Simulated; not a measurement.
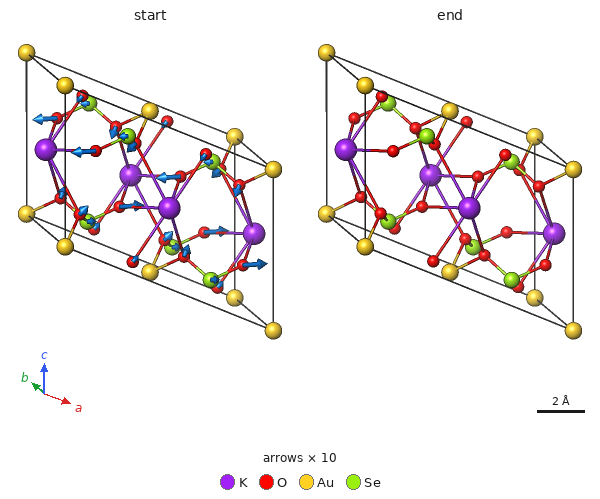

The structure of a crystal of KAuSe$_{2}$O$_{8}$ (a generated structure, set up in C2/m) before (left) and after (right) a relaxation, at one scale. The blue arrows give the displacements, magnified 10 times.

The picture is a ball-and-stick view of the conventional cell (2 times the calculation's cell), seen slightly off an axis. Lengths and directions refer to the drawn axes.

The start is a swapped structure.

Method: DFT, PAW plane waves, PBEsol.

The input:
```yaml
crystal:
  lattice:
    - [0.0, 5.120353, 0.0]
    - [5.283759, -2.560176, 0.0]
    - [3.225968, 0.0, -6.484451]
  atoms:
    - { symbol: K, position: [0.5, 0.0, 0.5] }
    - { symbol: O, position: [0.6757, 0.3514, 0.074] }
    - { symbol: O, position: [0.3243, 0.6486, 0.926] }
    - { symbol: Au, position: [0.0, 0.0, 0.0] }
    - { symbol: O, position: [0.3695, 0.2332, 0.7903] }
    - { symbol: O, position: [0.1363, 0.7668, 0.2097] }
    - { symbol: O, position: [0.6305, 0.7668, 0.2097] }
    - { symbol: O, position: [0.8637, 0.2332, 0.7903] }
    - { symbol: Se, position: [0.6995, 0.399, 0.8421] }
    - { symbol: Se, position: [0.3005, 0.601, 0.1579] }
    - { symbol: O, position: [0.8538, 0.7076, 0.67] }
    - { symbol: O, position: [0.1462, 0.2924, 0.33] }
  symmetry: { tolerance: 0.0003 }
kpoints:
  mp_grid: { grid: [4, 4, 3], shift: [0, 0, 0] }
magnetization:
  spin_polarized: false
scf:
  occupations: { method: fermi_dirac, width: 0.1092 }
  lower_state_search: "off"
hamiltonian:
  pseudopotentials: { kind: paw }
  xc: pbesol
basis:
  ecutwfc: 420
  fft_grid_basis: typed
relax:
  max_steps: 60
  f_tol: 0.03
output:
  forces: true
  stress: true
  eigenvalues: true
  populations: true
  elf: true
  write_potential: true
  volumetric_format: npy
  dos:
    e_range: [-12, 8]
    de: 0.05
    projected: { site_lists: { Au: [Au], K: [K], O: [O], Se: [Se] } }
  bader: false
checkpoint:
  read: saved_state
```

Run as
```bash
dft run input.yaml --threads 2 --pin off --max-ram 3584MiB --backend cpu --events-out ev --progress --plain --runs-dir out
```

Describe what moved and what it gained.

Answer. Over 5 geometry steps the energy falls by 39.7 meV per atom. The largest force component goes from 2.7 to 0.017 eV/Å. The largest moves, 0.11 Å, are those of O11 and O12. O12 goes along [−2 0 −1]. Largest moves by element: O 0.11 Å, Se 0.04 Å. Au and K stay in place. The cell stays as it was. Among the contacts that change: Se10–O12 1.550 → 1.616 Å, K1–O11 2.960 → 2.909 Å, O5–Se9 1.674 → 1.723 Å, K1–O2 2.804 → 2.765 Å. Bond angles that change, for instance: K1–O12–K1 119.7° → 123.3°, O5–Au4–O6 97.2° → 100.5°, O5–Au4–O8 82.8° → 79.5°. The space group stays C2/m (No. 12).

The run behind this (12 atoms in its input) took 21 s of wall time on 2 threads of Intel Xeon 6975P-C (Granite Rapids). The host was shared, so the time is rough. The program was a development build.
